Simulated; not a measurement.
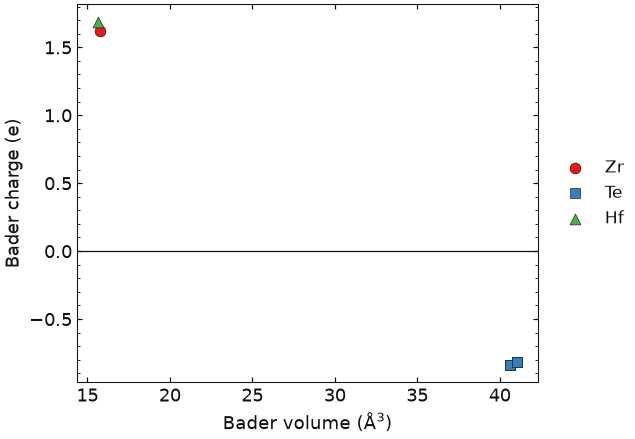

Describe the figure.

Bader charges of the atoms (positive: electrons lost), against the volumes of their basins. System: HfZrTe4, space group P-3m1, 6 atoms in the cell. Computed with an electronic-structure code: DFT PBE, scalar-relativistic, plane waves, PAW, no spin polarisation, 12×12×4 k mesh, 420 eV cutoff.

The Bader charges are Hf +1.69 e, Zr +1.62 e and Te −0.83 e. Summed over the cell, Hf gives up most (1.7 e) and Te takes most (3.3 e). Te has the largest basins, 40.8 Å³ on average, and Hf the smallest, 15.7 Å³.

The structure is an invented one, so it need not be a known or stable phase. Spin-orbit coupling is left out, which matters for Hf.

The PBE single point behind this (6 atoms in its input) took 90 s (wall time) on 4 threads of Arm Neoverse N1, with a peak memory of 1.4 GiB. The host was shared with other jobs. The program was a development build.
